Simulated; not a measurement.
**Band-structure calculation, with input and output: AlCu**

The run: band-structure calculation of AlCu (F-43m, 2 atoms in the cell). Method and program: DFT PBE, scalar-relativistic, plane waves, PAW, no spin polarisation.

The structure was made by a generator, so it may or may not be a known phase. Figures and captions count atoms from 1; the log counts them from 0 in places.

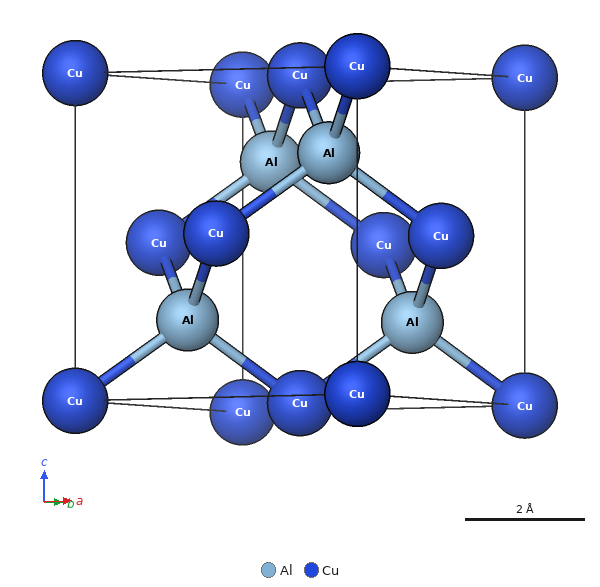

*The input geometry (ball-and-stick view of the cell 4 times as large as that of the calculation, set on its symmetry axes, seen at an oblique angle).*

## Summary

```json
{"quantity": "outcome", "value": "converged"}
{"quantity": "space group (tolerance 0.01 Å)", "value": "F-43m (216)"}
{"quantity": "electrons treated", "value": "22"}
{"quantity": "free energy", "value": "−7161.4811 eV"}
{"quantity": "Fermi energy", "value": "6.240 eV"}
{"quantity": "gap on the k-point mesh", "value": "none (metallic)"}
{"quantity": "pressure", "value": "0.01 GPa"}
{"quantity": "largest force (length of the vector)", "value": "under 0.001 eV/Å"}
{"quantity": "hardware", "value": "1 thread of Intel Xeon (Granite Rapids), 128 GiB of memory available, shared host"}
{"quantity": "wall time", "value": "26 s"}
{"quantity": "peak memory", "value": "0.47 GiB"}
```

## The input
```yaml
crystal:
  lattice:
    - [0.0, 2.7768036663, 2.7768036663]
    - [2.7768036663, 0.0, 2.7768036663]
    - [2.7768036663, 2.7768036663, 0.0]
  atoms:
    - { symbol: Al, position: [0.75, 0.75, 0.75] }
    - { symbol: Cu, position: [0.0, 0.0, 0.0] }
basis:
  ecutwfc: 420
kpoints:
  mp_grid: { grid: [18, 18, 18] }
  band_path:
    path:
      - [[0.0, 0.0, 0.0], [-0.5, -0.5, 0.0], [-0.375, -0.375, 0.25]]
      - [[-0.375, 0.0, 0.375], [0.0, 0.0, 0.0], [0.0, 0.0, 0.5], [-0.5, -0.25, 0.25], [-0.5, -0.5, 0.0]]
    npoints: 14
hamiltonian:
  xc: pbe
scf:
  occupations: { method: gaussian, width: 0.1 }
  n_extra_bands: 6
output:
  forces: true
  stress: true
  eigenvalues: true
  populations: true
  dos: { projected: true, de: 0.02, nscf_kmesh: { grid: [22, 22, 22] } }
  bader: true
  write_density: true
  write_potential: true
  elf: true
  volumetric_format: npy
```

Run as:
```bash
dft run input.yaml --threads 1 --pin off --max-ram 2560MiB --backend cpu --events-out ev --progress --plain --runs-dir out
```

## Log
```
scf.n_extra_bands = 6 over 11 filled bands (N_el = 22.0): the run solves 17 bands
Engine: dft, x86_64-unknown-linux-gnu
Pseudopotentials: kind: paw
Pseudopotential: Al, paw, valence charge 3, recommended cutoff 420 eV (normal), Al.paw
Pseudopotential: Cu, paw, valence charge 19, recommended cutoff 420 eV (normal), Cu.paw
Functional definition: PBE
  parameter kappa = 0.804
  parameter beta = 0.06672455060314922
  exchange = pbe_x(kappa = kappa, mu = beta*pi^2/3)
  correlation = pbe_c(beta = beta)
Crystal: 2 atoms, lattice volume = 42.822 Å³
Basis set: ecut = 420 eV, 869 PW (Γ), exchange–correlation on 54×54×54 points (8 copies of the dense FFT grid, shifted against one another)
Bands: 17, of which v1, the nominal top of the filled ones, is band 11 counted from 1 (10 counted from 0)
Symmetry: 24 space group operations
Space group: F-43m (ITA 216), of the structure as read, at distance tolerance 3.5e-5 Å
k-points: 195 of 5832 (time reversal used)
Non-local potential: Al, projectors of the file, l = 0: 2, l = 1: 2, l = 2: 1
Non-local potential: Cu, projectors of the file, l = 0: 3, l = 1: 2, l = 2: 3, l = 3: 1
PAW form: soft (Blöchl's): semilocal exchange-correlation on the pseudo side does not see the compensation charge
PAW one-centre angular grid: Al, 110 points (default); XC on 64 Gauss nodes
PAW one-centre angular grid: Cu, 590 points (default); XC on 64 Gauss nodes
Initial density: superposition of atomic densities (neutral atoms: chi_scale 0, normalization atom), corrected by the library's trained network
Initial wavefunctions: pseudopotential atomic-orbital guess
Functional: x = pbe(κ = 0.804, μ = 0.2195149727645171), c = pbe(β = 0.06672455060314922)
SCF iter   1: F=—  HF=-7161.481678 eV  |F-HF|=—  |Δ(HF+E_count)|=         —  Δρ=3.68e-3  dr2=4.55e-3  ethr=1.77e-3  ⟨swp⟩=4.9  Hψ=16279  notcnv=0
preconditioner: auto → Kerker (q_TF=auto, 2.442 Å⁻¹)  [metal: Δε(μ)=0.019 eV  Ē_g=9.563 eV  σ=0.100 eV  W_gap=0.11  n_scr=14 (ndim 8)  ℏωp=21.2 eV  f_vac=0.000  D(μ)=1.07/eV (n_scr^D=8)]
SCF iter   2: F=—  HF=-7161.481301 eV  |F-HF|=—  |Δ(HF+E_count)|=   3.76e-4  Δρ=9.60e-4  dr2=5.39e-4  ethr=2.07e-5  ⟨swp⟩=2.2  Hψ=6045  notcnv=0  defer=1
SCF iter   3: F=—  HF=-7161.481189 eV  |F-HF|=—  |Δ(HF+E_count)|=   1.12e-4  Δρ=8.02e-4  dr2=3.38e-4  ethr=2.45e-6  ⟨swp⟩=2.3  Hψ=4260  notcnv=0  defer=1
SCF iter   4: F=—  HF=-7161.481149 eV  |F-HF|=—  |Δ(HF+E_count)|=   4.02e-5  Δρ=2.31e-4  dr2=3.37e-5  ethr=1.54e-6  ⟨swp⟩=2.0  Hψ=4262  notcnv=0  defer=1
SCF iter   5: F=—  HF=-7161.481129 eV  |F-HF|=—  |Δ(HF+E_count)|=   1.98e-5  Δρ=8.55e-5  dr2=3.41e-6  ethr=1.53e-7  ⟨swp⟩=2.5  Hψ=4282  notcnv=0  defer=1
SCF iter   6: F=—  HF=-7161.481130 eV  |F-HF|=—  |Δ(HF+E_count)|=   7.81e-7  Δρ=2.56e-5  dr2=2.49e-7  ethr=1.55e-8  ⟨swp⟩=2.5  Hψ=4473  notcnv=0  defer=1
SCF iter   7: F=-7161.481130 eV  HF=-7161.481130 eV  |F-HF|=2.19e-9  |Δ(HF+E_count)|=   1.16e-7  Δρ=5.84e-6  dr2=1.49e-8  ethr=4.55e-10  ⟨swp⟩=10.4  Hψ=18900  notcnv=0
SCF 1 converged in 7 iterations: F = -7161.481130 eV  dr2 = 1.49e-8
  greatest PAW one-centre occupation: 1.000 electrons in one spin orbital (limit 2), on the Cu atom at site 1 (counted from 0), in its partial waves of l = 0
NSCF: frozen V_eff on 86 k-points
NSCF: frozen V_eff on 328 k-points
SCF converged after 7 iterations
Free energy (F): -7161.481130 eV
Harris-Foulkes:  -7161.481130 eV  (|F-HF|=2.19e-9)
Internal energy: -7161.475815 eV  (E = F + TS)
E sigma→0 (E₀):  -7161.478473 eV
Entropy (-TS):   -0.005315 eV (-2.657 meV/atom)
Fermi energy:    6.240336 eV
--- Per-component energies (eV) ---
  E_band       = -557.562606
  E_kinetic    = 320.226738
  E_local      = -5932.162565  (includes V_loc(G=0)·N_el)
  E_nonlocal   = 399.266336
  E_hartree    = 2625.440939
  E_xc         = -126.941405
  E_vxc        = -141.263662  (∫ρ·V_xc dr)
  E_paw        = -2129.536083  (= ΣΔE_a)
  E_vpaw       = -454.511452  (= ΣTr[D̂ρ^β])
  E_aug_tail   = 0.000267  (compensation charges beyond the density's cutoff)
  E_ewald      = -2317.770042
  E_smearing   = -0.005315  (= −TS)
  E_closure    = 0.000000  (closes the sum)
  Σ components = -7161.481130   (vs F -7161.481130, Δ=0.00e0)
--- Forces (eV/Å), atoms counted from 1 ---
  atom   1  Al     0.00000000    -0.00000000    -0.00000000
  atom   2  Cu    -0.00000000     0.00000000     0.00000000
  max |Σ_I F_I| component: 1.34e-16 eV/Å
--- Stress (GPa, compression-positive) ---
        0.007890       0.000000       0.000000
       -0.000000       0.007890      -0.000000
        0.000000      -0.000000       0.007890
  P = ⅓ Tr σ = 0.0079 GPa (0.079 kbar)
--- Band table (eV; the first three rows and the last of 195) ---
  k-point 0: bands = ["-106.7610", "-64.1311", "-64.1311", "-64.1311", "-1.7009", "2.7439", "2.7439", "2.7439", "3.1246", "3.1246", "11.5542", "11.5542", "11.5542", "12.5990", "12.5990", "12.5990", "15.2401"]
  k-point 1: bands = ["-106.7610", "-64.1311", "-64.1311", "-64.1311", "-1.6585", "2.7396", "2.7486", "2.7486", "3.1235", "3.1235", "10.8894", "11.3816", "11.3816", "12.7978", "12.7978", "12.9238", "15.4321"]
  k-point 2: bands = ["-106.7609", "-64.1312", "-64.1311", "-64.1311", "-1.5319", "2.7275", "2.7617", "2.7617", "3.1209", "3.1209", "9.7754", "11.0529", "11.0529", "13.1212", "13.1856", "13.1856", "15.9111"]
  k-point 194: bands = ["-106.7609", "-64.1313", "-64.1313", "-64.1312", "1.6305", "2.6485", "2.9254", "3.0157", "3.1165", "3.8189", "4.4357", "5.7623", "6.1883", "13.7406", "13.9343", "15.4163", "15.7640"]
--- Löwdin populations: 2 sites ---
  site symbol       q [e]
     0     Al      3.3141
     1     Cu     18.5778
  spilling = 0.004913 (of n_electrons = 22.000000)
--- Bader charges: 2 sites ---
  site symbol  charge [e]  shift [e]
     0     Al      1.2469     0.0046
     1     Cu     -1.2469     0.0046
  estimated error of the sums over rays = 2.7e-4 e
```

## File populations.tsv
```
# site	symbol	l	j	q
# orbitals = lowdin
# n_electrons = 22.000000
# spilling = 0.004913
0	Al	0_3S	-	1.426076
0	Al	1_3P	-	1.888045
1	Cu	0_3S	-	1.985919
1	Cu	0_4S	-	0.850242
1	Cu	1_3P	-	5.992106
1	Cu	2_3D	-	9.749519
```

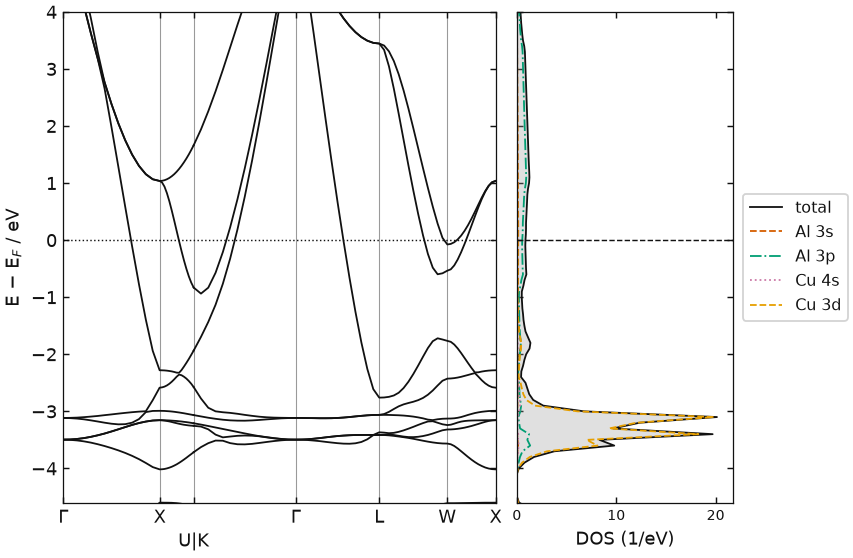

*Band structure along Γ–X–U|K–Γ–L–W–X and density of states (projected on Löwdin-orthogonalised atomic shells), with energies from the Fermi level.*

Bands cross the Fermi level: a metal at this level of theory.

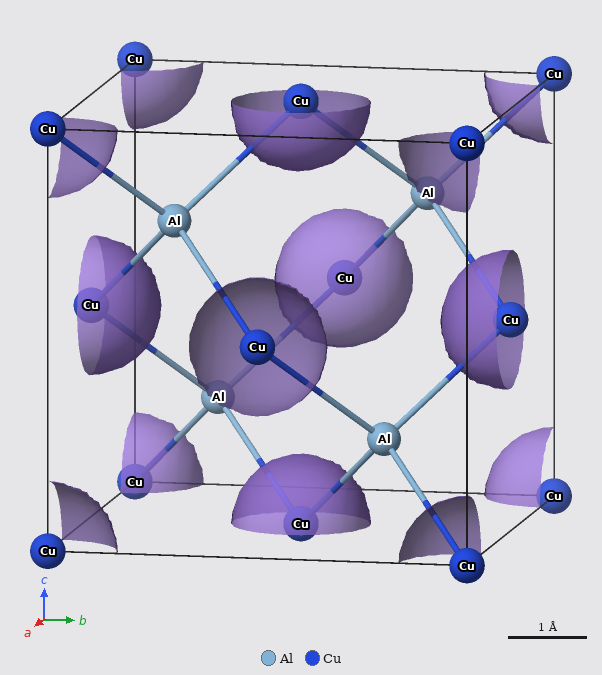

*Isosurface of the valence electron density at 0.6 e/Å³ (purple), seen slightly off an axis. Sticks mark near contacts. The outline is the cell set on symmetry axes.*

At this value the density breaks into separate islands; it holds about 75 % of the electrons treated as valence (semicore included). It is pinched off along the Al–Cu (2.40 Å) contacts. On the grid the lowest density along these lines, outside the cores, is 0.28 e/Å³ (Al–Cu, 2.40 Å). The fields are those of the smooth PAW valence density.

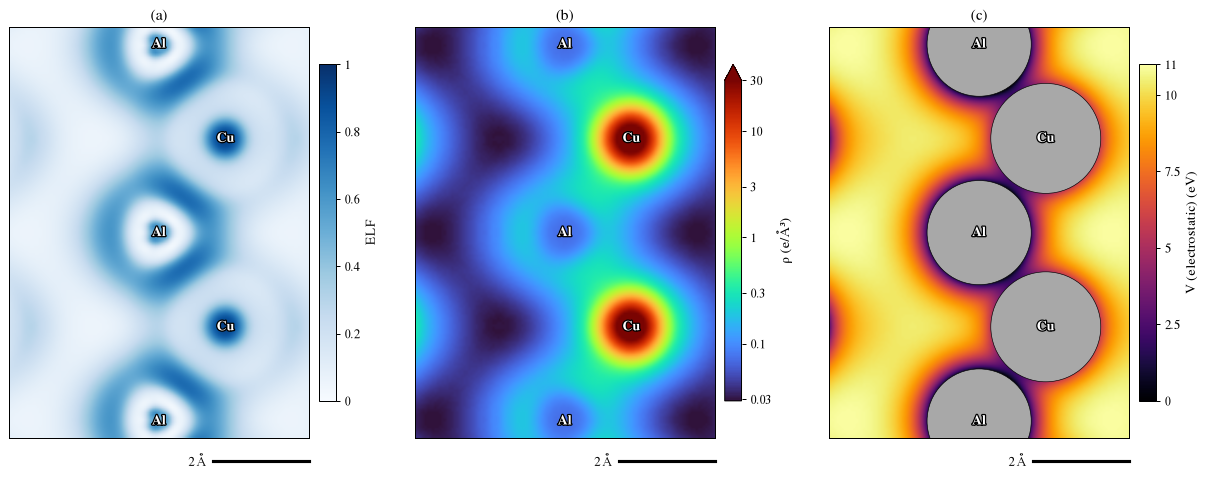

*(a) electron localisation function; (b) valence electron density; (c) electrostatic potential (local pseudopotential plus Hartree) felt by an electron on the (101) plane of the conventional cell. Grey discs, where drawn, cover atomic cores.*

The plane passes through Al and Cu nuclei. Al–Cu (2.40 Å): the density is about 0.35 e/Å³ at the midpoint; the ELF is about 0.55 at the midpoint (no shared electron pair). Away from the nuclei the density in this plane falls to 0.03 e/Å³ at its lowest. The strong features right at Cu lie inside the PAW spheres (semicore, d or f shells) and say nothing about bonding. Outside the cores the potential energy rises away from the atoms and is highest about 2.4 Å from the nearest atoms; outside the discs it spans about 11 eV, and its zero is arbitrary.

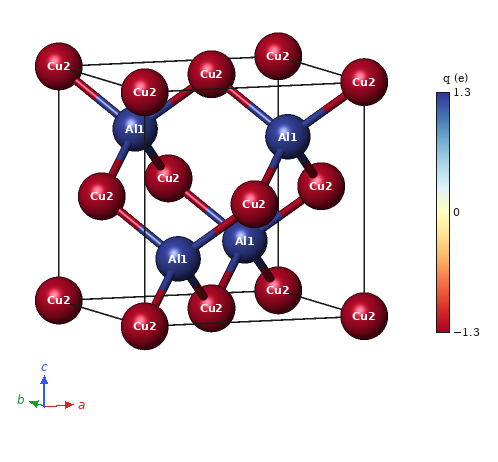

*Bader charges, as the colour of each atom (ball-and-stick view of the cell 4 times as large as that of the calculation, set on its symmetry axes, seen slightly off an axis; atoms are numbered from 1 in the order of the input).*

By element: Al +1.25 and Cu −1.25 e.
